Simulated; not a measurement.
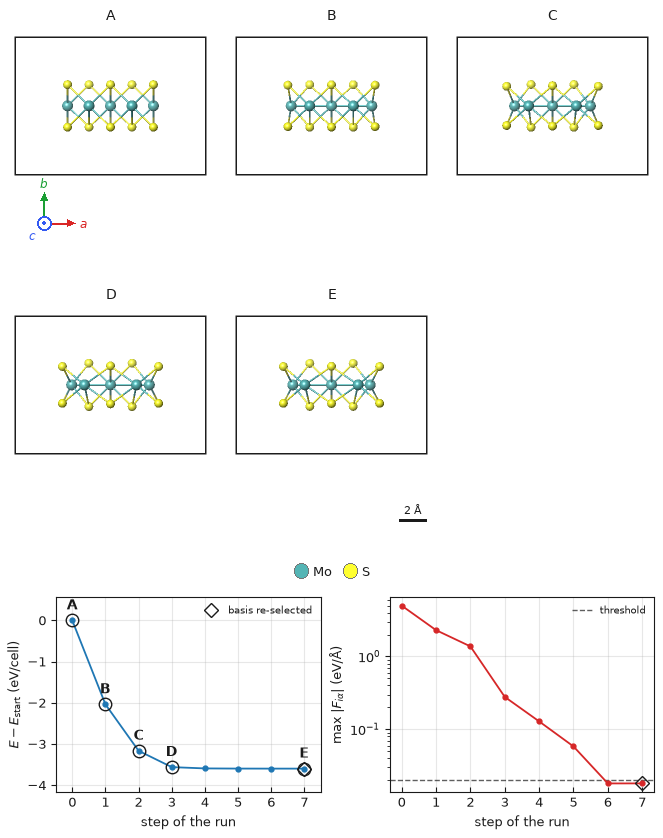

Frames of a relaxation of a wire of composition MoS2, marked on the history of the run. Style: ball-and-stick. Shown: the cell of the calculation, with the vacuum cut short, along the c axis.

Case: armchair ribbon, 5 formula units a period.

Theory: DFT PBE, scalar-relativistic, plane waves, PAW. Set-up: plane-wave cutoff 420 eV; k-point mesh 1 × 1 × 10; occupations gaussian; smearing width 0.05 eV; no spin polarisation; cell relaxed at fixed a, b, alpha, beta, gamma; force threshold 0.02 eV/Å; at most 45 steps.

### Describe the path.

The largest moves, 0.47 Å, are those of S atoms. Largest moves by element: S 0.47 Å, Mo 0.38 Å. Along the periodic axis the drawn cell goes c 5.531 → 5.557 Å (+0.5 %). Near-neighbour distances that change, for instance: Mo–Mo 3.193 → 2.877 Å, Mo–Mo 3.193 → 2.920 Å, Mo–S 2.430 → 2.261 Å, Mo–S 2.430 → 2.295 Å. Bond angles that change, for instance: S–Mo–S 180.0° → 144.4°, S–Mo–S 97.9° → 78.7°, Mo–S–Mo 82.1° → 101.3°. The energy falls by 3.598 eV per cell of the calculation in 6 accepted moves (7 points after the start). Largest force component: 5 eV/Å at the start, 0.018 eV/Å at the end. At 1 point the geometry stayed and the basis and grid were re-selected for the new cell (energy shift of 0.1 meV per cell of the calculation at most each time). Energy changes below include the shifts from bases selected anew. From step 0 to 1: Mo atoms move most (0.19 Å), energy −2.037 eV per cell of the calculation. From step 1 to 2: S atoms move most (0.19 Å), energy −1.128 eV per cell of the calculation. From step 2 to 3: S atoms move most (0.20 Å), energy −0.396 eV per cell of the calculation. From step 3 to 7: Mo and S atoms move most (0.04 Å), energy −36.7 meV per cell of the calculation.

Limits of the set-up: the k-point mesh may be coarse for a cell with partly filled bands.

Cost: the PBE cell relaxation behind this (15 atoms in its input) took 1.9 min of wall time on 4 threads of Intel Xeon Platinum 8259CL (Skylake/Cascade Lake), with a peak memory of 2.5 GiB. The command was `dft run input.yaml --threads 4 --pin off --max-ram 11264MiB --backend cpu --events-out ev --progress --plain --runs-dir out`. The host was shared, so the time is rough. The program was a development build.
